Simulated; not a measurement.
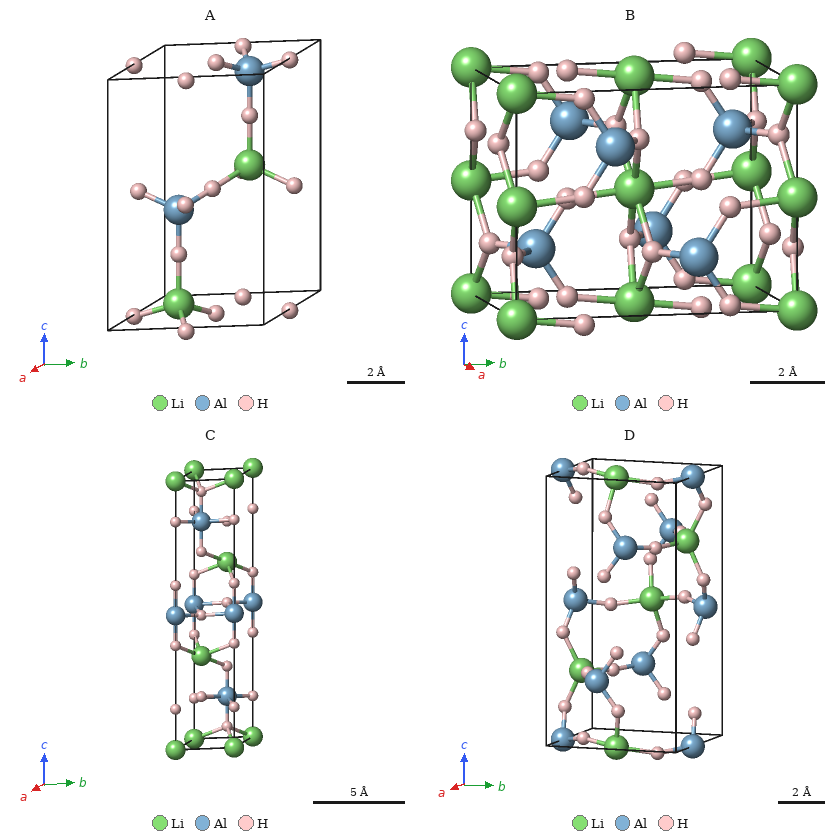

Four structures of LiAlH$_{4}$, each relaxed to rest (conventional cells in solid outline, small ones repeated, each panel with its own scale). Method: DFT PBE, scalar-relativistic, plane waves, PAW, without spin polarisation.

What are the structures shown?

Answer. A: 12 atoms a cell on a primitive hexagonal lattice, P6_3mc; B: 24 atoms a cell on a base-centred orthorhombic lattice, Cmcm; C: 18 atoms a cell on a rhombohedral (trigonal R) lattice, R-3m; D: 24 atoms a cell on a primitive orthorhombic lattice, P222_1.

Rank them by energy, lowest first.

Answer. B, then A (+10 meV/atom), D (+20 meV/atom) and C (+142 meV/atom), energies at zero smearing.

Collect the results in a table.

Answer.
| panel | structure | E − E(lowest) (meV/atom) | volume (Å³/atom) | gap (eV) |
| --- | --- | --- | --- | --- |
| B | Cmcm | 0 | 10.9 | 4.21 |
| A | P6_3mc | 10 | 20.5 | 5.89 |
| D | P222_1 | 20 | 17.7 | 5.04 |
| C | R-3m | 142 | 7.9 | metal |

Some of these may be structure types tried for this composition rather than known phases, and the most stable form need not be among them. Gaps are taken on the k-mesh, the band path or extra points of each run.

Wall time of the runs: PBE single point (6 atoms), 98 s on one thread of Arm Neoverse N1; PBE elastic-constant run (12 atoms), 5.3 min on one thread of Arm Neoverse V2; PBE cell relaxation (2 runs, 12 to 24 atoms), 42 s to 12 min each on one thread of Arm Neoverse V1. Each time covers all that its run computed. The hosts were shared, and the program was a development build.
